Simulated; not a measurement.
## Two runs on Ge

System: Ge (1 atom in the cell).
Method of run A: DFT, PBE, PAW with the program's default frozen-core files, scalar-relativistic, no spin polarisation.

Its volume is 0.76 times that of the source entry. Text and figures count atoms from 1; the logs count them from 0 in places.

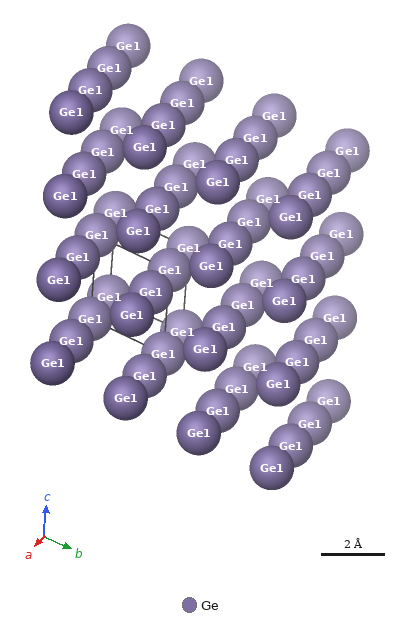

Fig. 1: The structure as given in the input (spheres-only view of the cell of the calculation, repeated 3 × 3 × 3, seen slightly off an axis; atoms are numbered from 1 in the order of the input).

The input, run A:
```yaml
crystal:
  lattice:
    - [-1.5435367172, 1.5435367172, 1.5435367172]
    - [1.5435367172, -1.5435367172, 1.5435367172]
    - [1.5435367172, 1.5435367172, -1.5435367172]
  atoms:
    - { symbol: Ge, position: [0.0, 0.0, 0.0] }
kpoints:
  mp_grid: { grid: [16, 16, 16] }
scf:
  occupations: { method: fermi_dirac, width: 0.08 }
hamiltonian:
  xc: pbe
  pseudopotentials: { kind: paw }
output:
  forces: true
  stress: true
  eigenvalues: true
  populations: true
```

Command:
```bash
dft run input.yaml --threads 1 --pin off --max-ram 2048MiB --backend cpu --events-out ev --progress --plain --runs-dir out
```

Hardware: 1 thread of Intel Xeon @ 2.90GHz (Ice Lake), 64 GiB of memory available, shared host.

Output, shortened to warnings, some set-up lines, iterations and results (run A):
```
Basis set: ecut = 420 eV, 321 PW (Γ), exchange–correlation on 36×36×36 points (8 copies of the dense FFT grid, shifted against one another)
Symmetry: 48 space group operations
k-points: 145 of 4096
Initial density: superposition of atomic densities (neutral atoms: chi_scale 0, normalization atom), corrected by the library's trained network
[...]
SCF iter   1: F=—  HF=-4294.297119 eV  |F-HF|=—  |Δ(HF+E_count)|=         —  Δρ=1.33e-3  dr2=7.96e-5  ethr=1.77e-3  ⟨swp⟩=5.0  Hψ=8460  notcnv=0
SCF iter   2: F=—  HF=-4294.297053 eV  |F-HF|=—  |Δ(HF+E_count)|=   6.55e-5  Δρ=6.21e-4  dr2=2.33e-5  ethr=5.68e-7  ⟨swp⟩=2.6  Hψ=3752  notcnv=0
SCF iter   3: F=—  HF=-4294.297087 eV  |F-HF|=—  |Δ(HF+E_count)|=   3.38e-5  Δρ=2.70e-4  dr2=4.30e-6  ethr=1.67e-7  ⟨swp⟩=2.0  Hψ=2587  notcnv=0
SCF iter   4: F=—  HF=-4294.297083 eV  |F-HF|=—  |Δ(HF+E_count)|=   4.48e-6  Δρ=6.84e-5  dr2=3.76e-7  ethr=3.07e-8  ⟨swp⟩=2.0  Hψ=2384  notcnv=0
SCF iter   5: F=—  HF=-4294.297083 eV  |F-HF|=—  |Δ(HF+E_count)|=   4.20e-7  Δρ=8.50e-5  dr2=6.00e-7  ethr=2.68e-9  ⟨swp⟩=2.0  Hψ=2588  notcnv=0
SCF iter   6: F=-4294.297083 eV  HF=-4294.297083 eV  |F-HF|=1.04e-8  |Δ(HF+E_count)|=   6.09e-7  Δρ=8.02e-6  dr2=4.98e-9  ethr=7.14e-10  ⟨swp⟩=2.4  Hψ=6109  notcnv=0
SCF 1 converged in 6 iterations: F = -4294.297083 eV  dr2 = 4.98e-9
SCF converged after 6 iterations
Free energy (F): -4294.297083 eV
Harris-Foulkes:  -4294.297083 eV  (|F-HF|=1.04e-8)
Internal energy: -4294.286235 eV  (E = F + TS)
E sigma→0 (E₀):  -4294.291659 eV
Entropy (-TS):   -0.010847 eV (-10.847 meV/atom)
Fermi energy:    15.299727 eV
--- Per-component energies (eV) ---
  E_band       = -58.649161
  E_kinetic    = 114.486306
  E_local      = -1919.576771  (includes V_loc(G=0)·N_el)
  E_nonlocal   = 416.795031
  E_hartree    = 852.407162
  E_xc         = -77.613248
  E_vxc        = -67.264903  (∫ρ·V_xc dr)
  E_paw        = -2017.215937  (= ΣΔE_a)
  E_vpaw       = -307.907587  (= ΣTr[D̂ρ^β])
  E_aug_tail   = 0.000268  (compensation charges beyond the density's cutoff)
  E_ewald      = -1663.569045
  E_smearing   = -0.010847  (= −TS)
  E_closure    = 0.000000  (closes the sum)
  Σ components = -4294.297083   (vs F -4294.297083, Δ=0.00e0)
--- Forces (eV/Å), atoms counted from 1 ---
  atom   1  Ge     0.00000000    -0.00000000     0.00000000
  max |Σ_I F_I| component: 5.75e-32 eV/Å
--- Stress (GPa, compression-positive) ---
       31.385253      -0.000000      -0.000000
        0.000000      31.385253      -0.000000
        0.000000       0.000000      31.385253
  P = ⅓ Tr σ = 31.3853 GPa (313.853 kbar)
--- Löwdin populations: 1 site ---
  site symbol       q [e]
     0     Ge     13.9560
  spilling = 0.003141 (of n_electrons = 14.000000)
```

For run B the input was changed thus:
```diff
-  mp_grid: { grid: [16, 16, 16] }
+  mp_grid: { grid: [16, 16, 16], shift: [0.5, 0.5, 0.5] }
```

How does run B compare with run A?

The free energy of run B is 6.0 meV per atom lower, which measures how much it depends on this numerical setting. The pressure goes from 31.39 to 31.65 GPa. The number of SCF iterations is the same. The irreducible k-points go from 145 to 140.

Output, shortened to warnings, some set-up lines, iterations and results (run B):
```
Basis set: ecut = 420 eV, 321 PW (Γ), exchange–correlation on 36×36×36 points (8 copies of the dense FFT grid, shifted against one another)
Symmetry: 48 space group operations
k-points: 140 of 4096
Initial density: superposition of atomic densities (neutral atoms: chi_scale 0, normalization atom), corrected by the library's trained network
[...]
SCF iter   1: F=—  HF=-4294.303136 eV  |F-HF|=—  |Δ(HF+E_count)|=         —  Δρ=1.15e-3  dr2=4.71e-5  ethr=1.77e-3  ⟨swp⟩=5.0  Hψ=8186  notcnv=0
SCF iter   2: F=—  HF=-4294.303080 eV  |F-HF|=—  |Δ(HF+E_count)|=   5.60e-5  Δρ=5.65e-4  dr2=1.75e-5  ethr=3.36e-7  ⟨swp⟩=2.0  Hψ=3613  notcnv=0
SCF iter   3: F=—  HF=-4294.303105 eV  |F-HF|=—  |Δ(HF+E_count)|=   2.51e-5  Δρ=2.28e-4  dr2=1.51e-6  ethr=1.25e-7  ⟨swp⟩=2.0  Hψ=2338  notcnv=0
SCF iter   4: F=—  HF=-4294.303110 eV  |F-HF|=—  |Δ(HF+E_count)|=   4.89e-6  Δρ=4.77e-5  dr2=1.91e-7  ethr=1.08e-8  ⟨swp⟩=2.0  Hψ=2493  notcnv=0
SCF iter   5: F=-4294.303110 eV  HF=-4294.303110 eV  |F-HF|=1.16e-7  |Δ(HF+E_count)|=   5.87e-8  Δρ=2.43e-5  dr2=5.05e-8  ethr=1.37e-9  ⟨swp⟩=2.0  Hψ=2496  notcnv=0
SCF iter   6: F=-4294.303110 eV  HF=-4294.303110 eV  |F-HF|=1.56e-8  |Δ(HF+E_count)|=   4.55e-8  Δρ=9.09e-6  dr2=6.94e-9  ethr=3.61e-10  ⟨swp⟩=2.4  Hψ=4902  notcnv=0
SCF 1 converged in 6 iterations: F = -4294.303110 eV  dr2 = 6.94e-9
SCF converged after 6 iterations
Free energy (F): -4294.303110 eV
Harris-Foulkes:  -4294.303110 eV  (|F-HF|=1.56e-8)
Internal energy: -4294.295816 eV  (E = F + TS)
E sigma→0 (E₀):  -4294.299463 eV
Entropy (-TS):   -0.007294 eV (-7.294 meV/atom)
Fermi energy:    15.326253 eV
--- Per-component energies (eV) ---
  E_band       = -58.601893
  E_kinetic    = 114.502274
  E_local      = -1919.619324  (includes V_loc(G=0)·N_el)
  E_nonlocal   = 416.759011
  E_hartree    = 852.428343
  E_xc         = -77.632029
  E_vxc        = -67.286612  (∫ρ·V_xc dr)
  E_paw        = -2017.165313  (= ΣΔE_a)
  E_vpaw       = -307.819134  (= ΣTr[D̂ρ^β])
  E_aug_tail   = 0.000268  (compensation charges beyond the density's cutoff)
  E_ewald      = -1663.569045
  E_smearing   = -0.007294  (= −TS)
  E_closure    = 0.000000  (closes the sum)
  Σ components = -4294.303110   (vs F -4294.303110, Δ=0.00e0)
--- Forces (eV/Å), atoms counted from 1 ---
  atom   1  Ge     0.00000000    -0.00000000     0.00000000
  max |Σ_I F_I| component: 1.11e-31 eV/Å
--- Stress (GPa, compression-positive) ---
       31.645403       0.000000       0.000000
        0.000000      31.645403       0.000000
       -0.000000       0.000000      31.645403
  P = ⅓ Tr σ = 31.6454 GPa (316.454 kbar)
--- Löwdin populations: 1 site ---
  site symbol       q [e]
     0     Ge     13.9560
  spilling = 0.003141 (of n_electrons = 14.000000)
```

The two runs side by side:

| quantity | run A | run B |
| --- | --- | --- |
| outcome | converged | converged |
| free energy per atom (eV) | −4294.2971 | −4294.3031 |
| energy per atom, smearing taken to zero (eV) | −4294.2917 | −4294.2995 |
| pressure (GPa) | 31.39 | 31.65 |
| largest force (eV/Å) | 0.000 | 0.000 |
| SCF iterations | 6 | 6 |
| irreducible k-points | 145 | 140 |
| plane waves at Γ | 321 | 321 |
| wall time (shared host) | 1.8 s | 1.7 s |

For run A: The cell is under a pressure of 31 GPa at this level, so it is not at its volume of zero pressure. For run B: The cell is under a pressure of 32 GPa at this level, so it is not at its volume of zero pressure.
